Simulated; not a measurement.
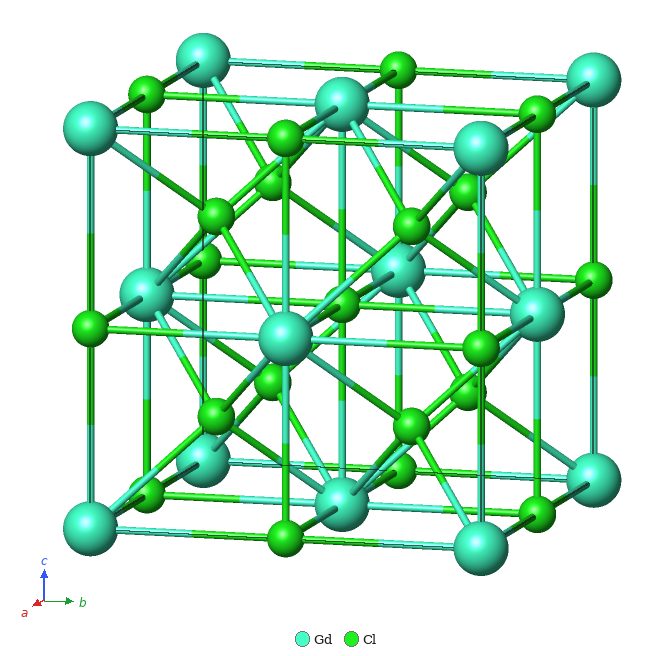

Structure drawing (ball-and-stick), viewed slightly off an axis. The wireframe shows the conventional unit cell.

GdCl3, D0₃ (BiF₃ or Fe₃Al type), space group Fm-3m (No. 225), a = 6.985 Å, b = 6.985 Å, c = 6.985 Å, α = 90.00°, β = 90.00°, γ = 90.00°. Source of the structure: a structure type filled with these elements by a generator (whether the compound takes this form wasn't checked). Earlier steps of the study, as a rule a relaxation of our own, may have changed the cell and positions, so they can lie some per cent off the listed ones. A calculation with the program used it as input.

This one geometry was computed with an electronic-structure code (DFT, plane waves, PAW) at five levels of theory: PBE with spin-orbit coupling, PBEsol, PBE, r2SCAN and LDA.

> Which level gives the highest pressure at this volume, and what does that say about its equilibrium volume?

Highest: PBE with spin-orbit coupling (-0.1 GPa) and PBE (0.0 GPa), which points to the largest equilibrium volume. Lowest, with the smallest volume: LDA (-6.2 GPa). Levels within 0.5 GPa of each other can't be told apart.

> How does the band gap change with the level of theory?

PBE with spin-orbit coupling: a gap of 0.52 eV on the k-mesh; LDA: a gap of 0.67 eV on the k-mesh; PBE: a gap of 0.74 eV on the k-mesh; PBEsol: a gap of 0.75 eV on the k-mesh; r2SCAN: a gap of 1.61 eV on the k-mesh.

> Collect the results in a table.

| level | cutoff (eV) | k-mesh of the run's cell | gap (eV) | pressure (GPa) | absolute moment (μB/atom) |
| --- | --- | --- | --- | --- | --- |
| PBE with spin-orbit coupling | 420 | 10×10×10 | 0.52 | -0.1 | 1.74 |
| PBEsol | 420 | 10×10×10 | 0.75 | -3.8 | 1.75 |
| PBE | 420 | 10×10×10 | 0.74 | 0.0 | 1.75 |
| r2SCAN | 500 | 10×10×10 | 1.61 | -1.1 | 1.78 |
| LDA | 420 | 10×10×10 | 0.67 | -6.2 | 1.75 |

Gaps are taken on the k-mesh, the band path or extra points of each run.

Wall time of the runs with 4 atoms in the input: LDA single point, 12 s; PBEsol single point, 13 s; PBE single point, 13 s; r2SCAN single point, 27 s; PBE single point with spin-orbit coupling, 3.9 min. They ran on 2 threads of Arm Neoverse V2. Launch command: `dft run input.yaml --threads 2 --pin off --max-ram 2662MiB --backend cpu --events-out ev --progress --plain --runs-dir out`. Each time covers all that its run computed. The hosts were shared, so the times are rough. The program was a development build.
